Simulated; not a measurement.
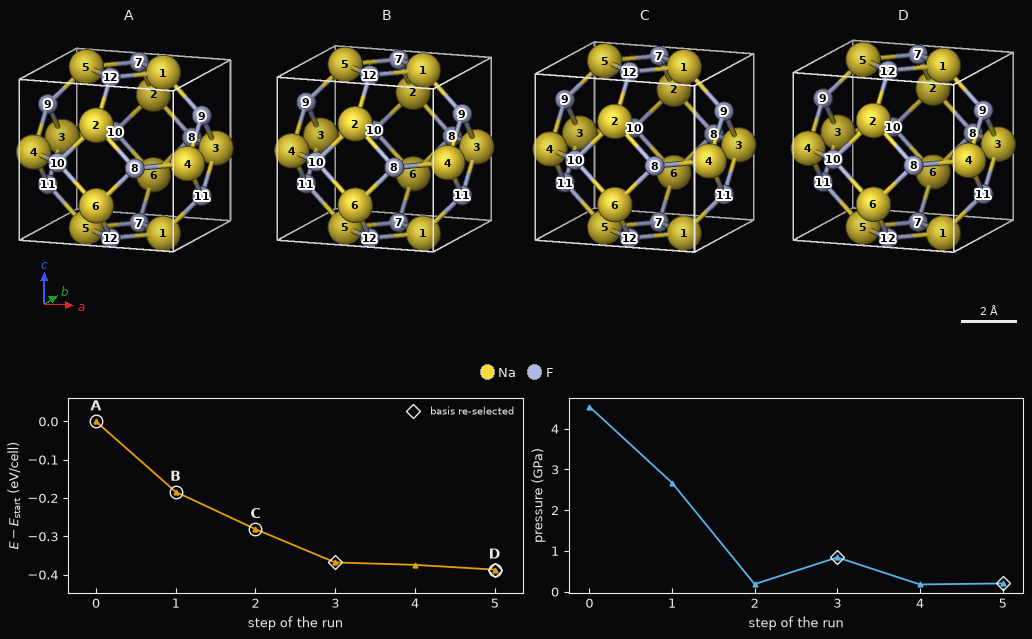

Frames of a relaxation of a crystal of NaF (a generated structure, set up in Pm-3n) (coarse preliminary run), marked on the history of the run. The picture is a ball-and-stick view of the cell of the calculation, seen slightly off an axis.

The calculation used an electronic-structure code, DFT PBE, scalar-relativistic, plane waves, PAW.

Input
```yaml
crystal:
  lattice:
    - [6.04293455, 0.0, 0.0]
    - [0.0, 6.04293455, 0.0]
    - [0.0, 0.0, 6.04293455]
  atoms:
    - { symbol: Na, position: [0.75, 0.5, 0.0] }
    - { symbol: Na, position: [0.5, 0.0, 0.75] }
    - { symbol: Na, position: [0.0, 0.75, 0.5] }
    - { symbol: Na, position: [0.0, 0.25, 0.5] }
    - { symbol: Na, position: [0.25, 0.5, 0.0] }
    - { symbol: Na, position: [0.5, 0.0, 0.25] }
    - { symbol: F, position: [0.5, 0.75, 0.0] }
    - { symbol: F, position: [0.75, 0.0, 0.5] }
    - { symbol: F, position: [0.0, 0.5, 0.75] }
    - { symbol: F, position: [0.25, 0.0, 0.5] }
    - { symbol: F, position: [0.0, 0.5, 0.25] }
    - { symbol: F, position: [0.5, 0.25, 0.0] }
basis:
  ecutwfc: 420
kpoints:
  mp_grid: { grid: [4, 4, 4] }
hamiltonian:
  xc: pbe
scf:
  occupations: { method: gaussian, width: 0.1 }
  lower_state_search: "off"
output:
  forces: true
  stress: true
  eigenvalues: true
relax:
  adjacent_minimum: "off"
  f_tol: 0.04
  max_steps: 70
  cell: { stress_tol: 0.4 }
```

Launched with:
```bash
dft run input.yaml --threads 1 --pin off --max-ram 2560MiB --backend cpu --events-out ev --progress --plain --runs-dir out
```

Describe the path.

Answer. No atom moves by more than 0.005 Å relative to the cell. Cell: a = b = c 6.043 → 6.295 Å (+4.2 %). Volume +13.1 %. Some distances before and after: Na1–Na5 3.021 → 3.148 Å, Na1–F11 2.137 → 2.226 Å. The space group stays Pm-3n (No. 223). After 3 accepted moves (5 points after the start) the energy has fallen by 0.387 eV per cell of the calculation. All forces vanish by symmetry, so only the cell relaxes. The pressure goes from 4.54 to 0.20 GPa. At 2 points the geometry stayed and the basis and grid were re-selected for the new cell (energy shift of 86.9 meV per cell of the calculation at most each time). The run took 55 s on 1 thread of Arm Neoverse V1 (shared host), peak memory 0.48 GiB. Energy changes below include the shifts from bases selected anew. From step 0 to 1: volume +4.1 %, energy −0.184 eV per cell of the calculation. From step 1 to 2: volume +6.2 %, energy −97.3 meV per cell of the calculation. From step 2 to 5: volume +2.3 %, energy −0.106 eV per cell of the calculation.

```json
{"step": "0", "E − E(0), meV/atom": "0.00", "pressure, GPa": "4.54", "volume, Å³/atom": "18.389", "note": ""}
{"step": "1", "E − E(0), meV/atom": "-15.31", "pressure, GPa": "2.68", "volume, Å³/atom": "19.139", "note": ""}
{"step": "2", "E − E(0), meV/atom": "-23.42", "pressure, GPa": "0.19", "volume, Å³/atom": "20.327", "note": ""}
{"step": "3", "E − E(0), meV/atom": "-30.66", "pressure, GPa": "0.84", "volume, Å³/atom": "20.327", "note": "same geometry, new basis"}
{"step": "4", "E − E(0), meV/atom": "-31.18", "pressure, GPa": "0.18", "volume, Å³/atom": "20.791", "note": ""}
{"step": "5", "E − E(0), meV/atom": "-32.22", "pressure, GPa": "0.20", "volume, Å³/atom": "20.791", "note": "same geometry, new basis"}
```
